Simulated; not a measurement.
System: Se (space group Pm-3m).

How it was computed, with an electronic-structure code: plane-wave DFT, scalar-relativistic PAW made under PBE with cores redone for the functional, no dispersion; the given relaxed cell is scaled uniformly, energy at zero smearing counts from the unscaled cell, pressure at the given Fermi-Dirac smearing is positive in compression. All runs: no spin polarisation.

wave cutoff 420 eV; smearing width 0.1 eV.

Settings that differ: revPBE: k mesh 12×12×12; PBEsol: k mesh 13×13×13; LDA: k mesh 13×13×13; V(given) differs: revPBE 23.11 Å³/atom, PBEsol 21.63 Å³/atom, LDA 21.24 Å³/atom.

Predict the energy change per atom against V/V(given), with one curve for each functional. The cases: revPBE; PBEsol; LDA.

The fitted equilibrium volumes, smallest first, are LDA 21.21, PBEsol 21.61, revPBE 23.11 Å³/atom. The fitted bulk moduli, smallest first, are revPBE 66.2, PBEsol 81.6, LDA 86.1 GPa.

revPBE:
| V/V(given) | energy change per atom (meV) |
| --- | --- |
| 0.88 | 87.93 |
| 0.92 | 36.01 |
| 0.96 | 8.34 |
| 1.00 | 0.00 |
| 1.04 | 7.05 |
| 1.08 | 26.33 |
| 1.12 | 55.27 |

PBEsol:
| V/V(given) | energy change per atom (meV) |
| --- | --- |
| 0.88 | 98.60 |
| 0.92 | 40.02 |
| 0.96 | 9.00 |
| 1.00 | 0.00 |
| 1.04 | 8.62 |
| 1.08 | 31.34 |
| 1.12 | 65.34 |

LDA:
| V/V(given) | energy change per atom (meV) |
| --- | --- |
| 0.88 | 101 |
| 0.92 | 41 |
| 0.96 | 9 |
| 1.00 | 0 |
| 1.04 | 9 |
| 1.08 | 33 |
| 1.12 | 68 |

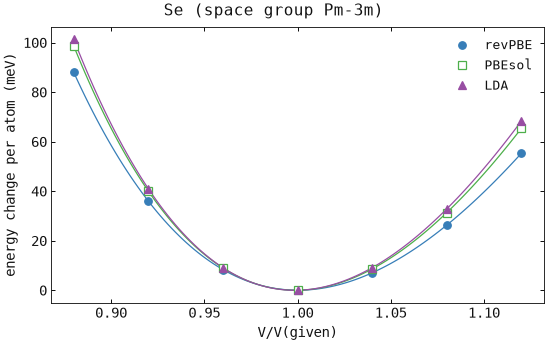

Run times: 21 timed runs behind this needed 0.53 to 1.5 s of wall time each (median 0.69 s), on 2 threads of AMD EPYC 7R13 (Zen 3), where recorded. For example: PBEsol equation of state (7 runs), 0.54 to 0.71 s each; revPBE equation of state (7 runs), 1 to 1.5 s each. Each time covers all that its run computed. Some hosts were shared with other jobs. The program was a development build.
